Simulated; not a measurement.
**NaGaO2: GW calculation (part 1 of 2)**

The run: GW calculation of NaGaO2 (R-3m, 4 atoms in the cell). Method and program: G0W0 on PBE, plane waves, PAW, no spin polarisation.

The structure was built on a prototype by a generator; it need not be a known phase. The geometry comes from this level: r2SCAN. It belongs to a series of runs on one base structure; here: bands and screening cutoff. Figures and captions count atoms from 1; the log counts them from 0 in places.

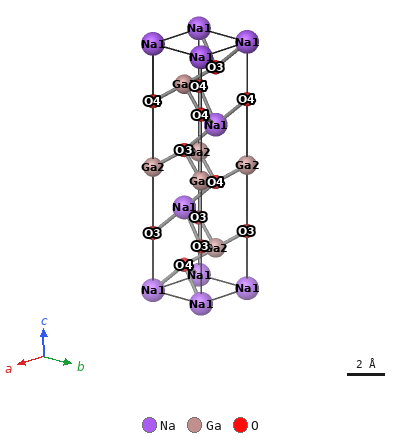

The input geometry (ball-and-stick view of the cell 3 times as large as that of the calculation, set on its symmetry axes, seen at an oblique angle; atoms are numbered from 1 in the order of the input). Near neighbours in the crystal (not all of them lie inside the picture): Na has 6 O at 2.35 Å; Ga has 6 O at 2.02 Å; O has 3 Ga at 2.02 Å and 3 Na at 2.35 Å.

**Results in brief**

| quantity | value |
| --- | --- |
| outcome | converged |
| space group (tolerance 0.01 Å) | R-3m (166) |
| electrons treated | 34 |
| free energy | −6406.5145 eV |
| Fermi energy | 7.548 eV |
| gap on the k-point mesh | 3.38 eV |
| quasiparticle gap on the mesh | 5.22 eV |
| hardware | 2 threads of Arm Neoverse N1, 60 GiB of memory available, shared host |
| wall time | 14 min (CPU time 28 min) |
| peak memory | 0.62 GiB |

The GW levels are not extrapolated in basis or mesh.

**Input**
```yaml
crystal:
  lattice:
    - [1.4886605603, 0.8594785752, 5.3153110225]
    - [-1.4886605603, 0.8594785752, 5.3153110225]
    - [0.0, -1.7189571505, 5.3153110225]
  atoms:
    - { symbol: Na, position: [1.0, 0.0, 0.0] }
    - { symbol: Ga, position: [0.5, 0.5, 0.5] }
    - { symbol: O, position: [0.2327529362, 0.2327529362, 0.2327529362] }
    - { symbol: O, position: [0.7672470638, 0.7672470638, 0.7672470638] }
kpoints:
  mp_grid: { grid: [6, 6, 6] }
hamiltonian:
  xc: pbe
scf:
  occupations: { method: fixed }
gw:
  n_empty_bands: 153
  ecut_chi: 140
  qp_bands: [v2, c2]
  qp_kpoints: band_edges
  screening: { model: contour_deformation }
```

Command:
```bash
dft run input.yaml --threads 2 --pin off --max-ram 3686MiB --backend cpu --events-out ev --progress --plain --runs-dir out
```

**Log**
```
Engine: dft, aarch64-unknown-linux-gnu
Pseudopotentials: kind: paw
Pseudopotential: Na, paw, valence charge 9, recommended cutoff 420 eV (normal), Na.paw
Pseudopotential: Ga, paw, valence charge 13, recommended cutoff 420 eV (normal), Ga.paw
Pseudopotential: O, paw, valence charge 6, recommended cutoff 420 eV (normal), O.paw
Functional definition: PBE
  parameter kappa = 0.804
  parameter beta = 0.06672455060314922
  exchange = pbe_x(kappa = kappa, mu = beta*pi^2/3)
  correlation = pbe_c(beta = beta)
Crystal: 4 atoms, lattice volume = 40.805 Å³
Basis set: ecut = 420 eV, 785 PW (Γ)
Bands: 21, of which v1, the nominal top of the filled ones, is band 17 counted from 1 (16 counted from 0)
Symmetry: 12 space group operations
Space group: R-3m (ITA 166), of the structure as read, at distance tolerance 3.4e-5 Å
k-points: 32 of 216
Non-local potential: Na, projectors of the file, l = 0: 3, l = 1: 2, l = 2: 1
Non-local potential: Ga, projectors of the file, l = 0: 2, l = 1: 2, l = 2: 3, l = 3: 1
Non-local potential: O, projectors of the file, l = 0: 2, l = 1: 2, l = 2: 1
PAW form: soft (Blöchl's): semilocal exchange-correlation on the pseudo side does not see the compensation charge
PAW one-centre angular grid: Na, 110 points (default); XC on 64 Gauss nodes
PAW one-centre angular grid: Ga, 590 points (default); XC on 64 Gauss nodes
PAW one-centre angular grid: O, 110 points (default); XC on 64 Gauss nodes
Initial density: superposition of atomic densities (neutral atoms: chi_scale 0, normalization atom), corrected by the library's trained network
Initial wavefunctions: pseudopotential atomic-orbital guess
Functional: x = pbe(κ = 0.804, μ = 0.2195149727645171), c = pbe(β = 0.06672455060314922)
SCF iter   1: F=—  HF=-6406.514475 eV  |F-HF|=—  |Δ(HF+E_count)|=         —  Δρ=1.51e-3  dr2=5.08e-4  ethr=1.77e-3  ⟨swp⟩=4.3  Hψ=2839  notcnv=0  defer=56
preconditioner: auto → none  [insulator: Δε(μ)=3.366 eV  Ē_g=19.989 eV  n_scr=16 (ndim 8)  ℏωp=32.9 eV  f_vac=0.048  ε∞_Penn≈3.7]
SCF iter   2: F=—  HF=-6406.514383 eV  |F-HF|=—  |Δ(HF+E_count)|=   9.21e-5  Δρ=7.29e-4  dr2=9.92e-5  ethr=1.50e-6  ⟨swp⟩=2.0  Hψ=1533  notcnv=0  defer=64
SCF iter   3: F=—  HF=-6406.514421 eV  |F-HF|=—  |Δ(HF+E_count)|=   3.85e-5  Δρ=2.99e-4  dr2=1.11e-5  ethr=2.92e-7  ⟨swp⟩=2.0  Hψ=906  notcnv=0  defer=53
SCF iter   4: F=—  HF=-6406.514463 eV  |F-HF|=—  |Δ(HF+E_count)|=   4.16e-5  Δρ=1.11e-4  dr2=1.51e-6  ethr=3.27e-8  ⟨swp⟩=2.0  Hψ=1174  notcnv=0  defer=64
iter 5 did not close the SCF: its close was put off for the readings that it lacked (scf_convergence_deferred on its scf_iter line)
SCF iter   5: F=-6406.514467 eV  HF=-6406.514467 eV  |F-HF|=3.03e-7  |Δ(HF+E_count)|=   3.87e-6  Δρ=2.73e-5  dr2=8.19e-8  ethr=4.43e-9  ⟨swp⟩=2.0  Hψ=1026  notcnv=0  defer=64
SCF iter   6: F=-6406.514467 eV  HF=-6406.514467 eV  |F-HF|=5.23e-9  |Δ(HF+E_count)|=   3.40e-7  Δρ=7.46e-6  dr2=1.58e-8  ethr=2.41e-10  ⟨swp⟩=4.0  Hψ=2698  notcnv=0
SCF 1 converged in 6 iterations: F = -6406.514467 eV  dr2 = 1.58e-8
  greatest PAW one-centre occupation: 0.999 electrons in one spin orbital (limit 2), on the Na atom at site 0 (counted from 0), in its partial waves of l = 0
```

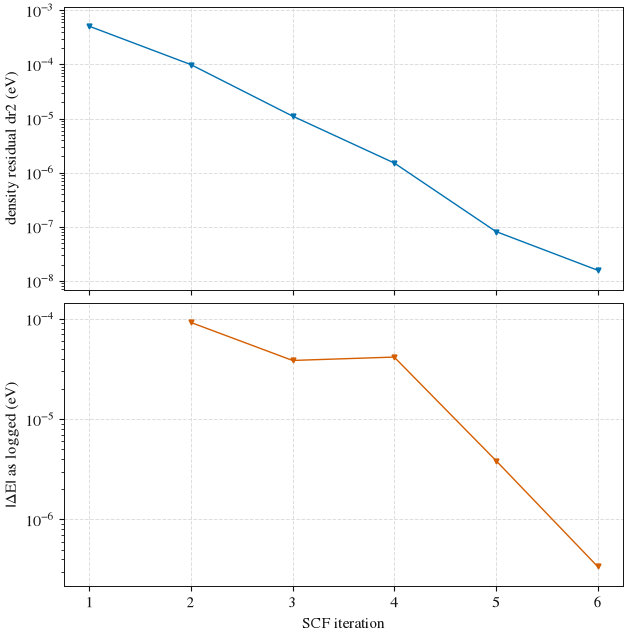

Convergence of the self-consistent field: density residual dr2 and size of the energy change against the SCF iteration. The residual falls at every step.

```
NSCF: frozen V_eff on 32 k-points
G₀W₀ screening: q 1/32
G₀W₀ screening: q 2/32 (q-point 6)
G₀W₀ screening: q 3/32 (q-point 7)
G₀W₀ screening: q 4/32 (q-point 8)
G₀W₀ screening: q 5/32 (q-point 11)
G₀W₀ screening: q 6/32 (q-point 20)
G₀W₀ screening: q 7/32 (q-point 21)
G₀W₀ screening: q 8/32 (q-point 22)
G₀W₀ screening: q 9/32 (q-point 24)
G₀W₀ screening: q 10/32 (q-point 2)
G₀W₀ screening: q 11/32 (q-point 3)
G₀W₀ screening: q 12/32 (q-point 5)
G₀W₀ screening: q 13/32 (q-point 9)
G₀W₀ screening: q 14/32 (q-point 10)
G₀W₀ screening: q 15/32 (q-point 12)
G₀W₀ screening: q 16/32 (q-point 15)
G₀W₀ screening: q 17/32 (q-point 16)
G₀W₀ screening: q 18/32 (q-point 17)
G₀W₀ screening: q 19/32 (q-point 18)
G₀W₀ screening: q 20/32 (q-point 19)
G₀W₀ screening: q 21/32 (q-point 23)
G₀W₀ screening: q 22/32 (q-point 25)
G₀W₀ screening: q 23/32 (q-point 26)
G₀W₀ screening: q 24/32 (q-point 28)
G₀W₀ screening: q 25/32 (q-point 29)
G₀W₀ screening: q 26/32 (q-point 30)
G₀W₀ screening: q 27/32 (q-point 31)
G₀W₀ screening: q 28/32 (q-point 4)
G₀W₀ screening: q 29/32 (q-point 13)
G₀W₀ screening: q 30/32 (q-point 14)
G₀W₀ screening: q 31/32 (q-point 27)
G₀W₀ screening: q 32/32
G₀W₀ self-energy: k 1/31
G₀W₀ self-energy: k 2/31
G₀W₀ self-energy: k 3/31
G₀W₀ self-energy: k 4/31
G₀W₀ self-energy: k 5/31
G₀W₀ self-energy: k 6/31
G₀W₀ self-energy: k 7/31
G₀W₀ self-energy: k 8/31
G₀W₀ self-energy: k 9/31
G₀W₀ self-energy: k 10/31
G₀W₀ self-energy: k 11/31
G₀W₀ self-energy: k 12/31
G₀W₀ self-energy: k 13/31
G₀W₀ self-energy: k 14/31
G₀W₀ self-energy: k 15/31
G₀W₀ self-energy: k 16/31
G₀W₀ self-energy: k 17/31
G₀W₀ self-energy: k 18/31
G₀W₀ self-energy: k 19/31
G₀W₀ self-energy: k 20/31
G₀W₀ self-energy: k 21/31
G₀W₀ self-energy: k 22/31
G₀W₀ self-energy: k 23/31
G₀W₀ self-energy: k 24/31
G₀W₀ self-energy: k 25/31
G₀W₀ self-energy: k 26/31
G₀W₀ self-energy: k 27/31
G₀W₀ self-energy: k 28/31
G₀W₀ self-energy: k 29/31
G₀W₀ self-energy: k 30/31
G₀W₀ self-energy: k 31/31
NSCF: frozen V_eff on 1 k-points
NSCF: frozen V_eff on 1 k-points
NSCF: frozen V_eff on 1 k-points
SCF converged after 6 iterations
Free energy (F): -6406.514467 eV
Harris-Foulkes:  -6406.514467 eV  (|F-HF|=5.23e-9)
Internal energy: -6406.514467 eV  (E = F + TS)
E sigma→0 (E₀):  -6406.514467 eV
Fermi energy:    7.548201 eV
--- Per-component energies (eV) ---
  E_band       = -180.038414
  E_kinetic    = 591.720803
  E_local      = -3467.165685  (includes V_loc(G=0)·N_el)
  E_nonlocal   = 645.130216
  E_hartree    = 1443.668083
  E_xc         = -256.168617
  E_vxc        = -297.687134  (∫ρ·V_xc dr)
  E_paw        = -2578.288883  (= ΣΔE_a)
  E_vpaw       = -539.385570  (= ΣTr[D̂ρ^β])
  E_aug_tail   = 0.004895  (compensation charges beyond the density's cutoff)
  E_ewald      = -2785.415279
  E_smearing   = -0.000000  (= −TS)
  E_closure    = -0.000000  (closes the sum)
  Σ components = -6406.514467   (vs F -6406.514467, Δ=0.00e0)
--- Band table (eV; the first three rows and the last of 32) ---
  k-point 0: bands = ["-41.5458", "-13.5437", "-13.3801", "-13.3801", "-10.4496", "-8.4986", "-4.8195", "-4.8195", "-4.7624", "-4.5611", "-4.5611", "3.1681", "7.1830", "7.1830", "7.2149", "7.3782", "7.3782", "10.9236", "14.7134", "17.2388", "21.3286"]
  k-point 1: bands = ["-41.5393", "-13.5142", "-13.4569", "-13.3938", "-10.1259", "-8.5748", "-4.7647", "-4.7310", "-4.6852", "-4.5630", "-4.4942", "3.2764", "5.6368", "6.4154", "6.6126", "7.2930", "7.5160", "12.4557", "15.8828", "17.0575", "19.9020"]
  k-point 2: bands = ["-41.5262", "-13.6007", "-13.4527", "-13.4212", "-9.4071", "-8.7060", "-4.7510", "-4.7165", "-4.5971", "-4.4982", "-4.0786", "2.7470", "4.0108", "5.5262", "5.8585", "7.1095", "7.4635", "14.3757", "16.4428", "17.1605", "19.5449"]
  k-point 31: bands = ["-41.5458", "-13.5800", "-13.3801", "-13.3801", "-10.2228", "-8.7469", "-4.8191", "-4.8191", "-4.7437", "-4.5609", "-4.5609", "3.8113", "5.9613", "7.1264", "7.1264", "7.4344", "7.4344", "12.4732", "14.0167", "16.9535", "21.2994"]
```
